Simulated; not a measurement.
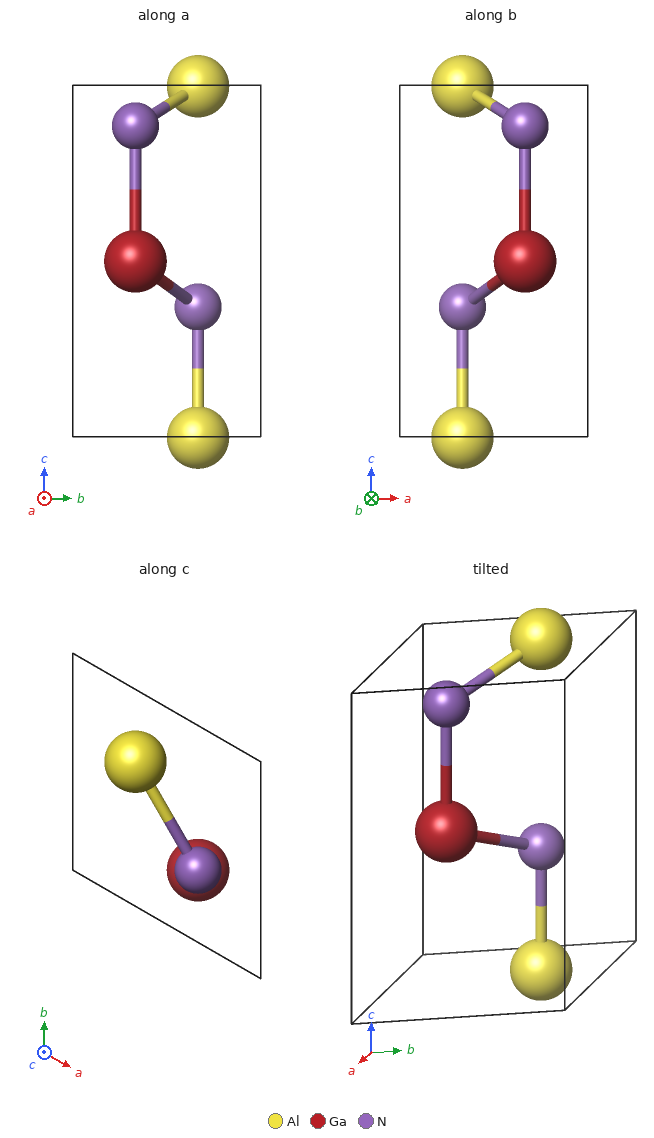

The crystal in a ball-and-stick representation, seen along the a axis, along the b axis, along the c axis and slightly off an axis. The parallelepiped is the conventional unit cell.

Lattice parameters: a = 3.160 Å, b = 3.160 Å, c = 5.119 Å, α = 90.00°, β = 90.00°, γ = 120.00°.

> Express the structure as a table of Wyckoff sites, with free fractional coordinates to two decimals.

Space group P3m1 (No. 156).
| atom | site | x | y | z |
| --- | --- | --- | --- | --- |
| Al | 1b | 0.3333 | 0.6667 | 0.00 |
| Ga | 1c | 0.6667 | 0.3333 | 0.50 |
| N | 1b | 0.3333 | 0.6667 | 0.37 |
| N | 1c | 0.6667 | 0.3333 | 0.88 |

The cell started as a structure type filled with these elements by a generator (whether the compound takes this form wasn't checked). The cell was then strained or its atoms displaced on purpose. An electronic-structure calculation with the program was run on it.

Timing: the PBE single point behind this (4 atoms in its input) took 2.8 s of wall time on 4 threads (processor not recorded). The program was a development build.
